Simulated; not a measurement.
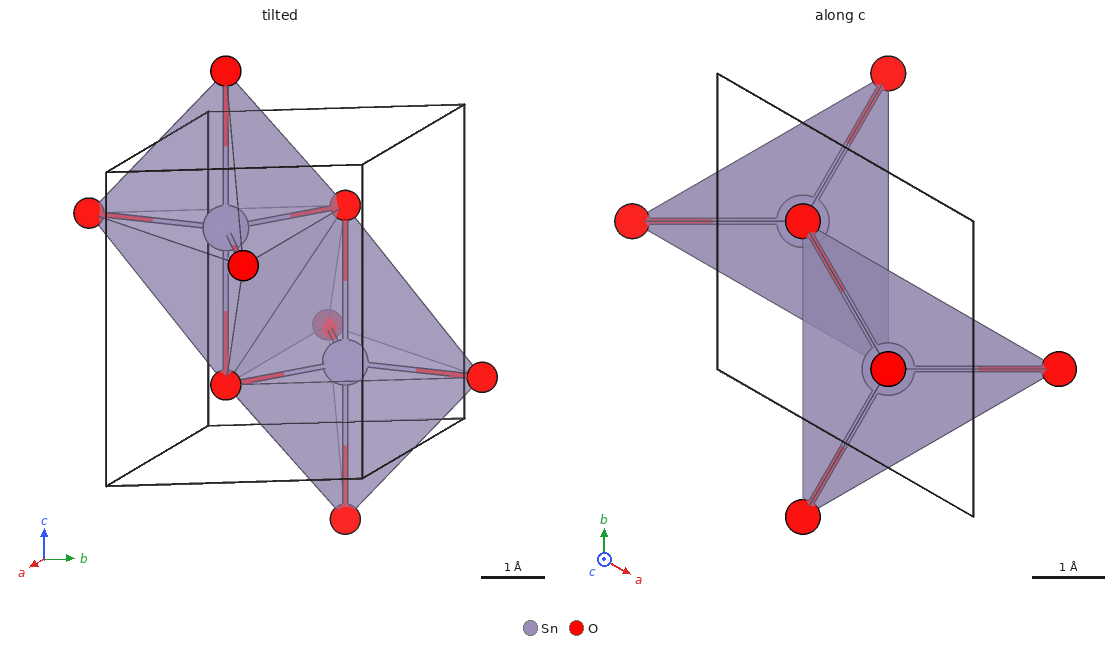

A polyhedral rendering, viewed slightly off an axis and along the c axis. The parallelepiped is the simulation cell. A few atoms beyond the faces are included.

Here is the input:
```yaml
crystal:
  lattice:
    - [4.125499321, 0.0, 0.0]
    - [-2.0627496605, 3.5727872153, 0.0]
    - [0.0, 0.0, 5.1854029602]
  atoms:
    - { symbol: Sn, position: [0.3333333333, 0.6666666667, 0.25] }
    - { symbol: Sn, position: [0.6666666667, 0.3333333333, 0.75] }
    - { symbol: O, position: [0.6666666667, 0.3333333333, 0.25] }
    - { symbol: O, position: [0.3333333333, 0.6666666667, 0.75] }
kpoints:
  mp_grid: { grid: [6, 6, 4] }
hamiltonian:
  xc: r2scan
scf:
  occupations: { method: fixed }
gw:
  n_empty_bands: 287
  ecut_chi: 140
  qp_bands: [v2, c2]
  qp_kpoints: band_edges
  screening: { model: contour_deformation }
```
Run as:
```sh
dft run input.yaml --threads 2 --pin off --max-ram 3686MiB --backend cpu --events-out ev --progress --plain --runs-dir out
```

Method used: G0W0 on r2SCAN, plane waves, PAW. It ran with a cutoff energy of 500 eV, 6×6×4 k-mesh, no spin polarisation.

Question: Metal or not?

Answer: A semiconductor with a GW gap of 0.39 eV on the k-mesh; by the Kohn–Sham levels that the GW step starts from, with a gap of 0.58 eV, direct.

Starting structure: a structure type filled with these elements by a generator (whether the compound takes this form wasn't checked). Earlier steps of the study may have refined or changed the cell and positions. A calculation with the program used it as input.

The run behind this (4 atoms in its input) took 7.4 min of wall time on 2 threads of Arm Neoverse V1, with a peak memory of 1 GiB. The host was shared with other jobs. The program was a development build.
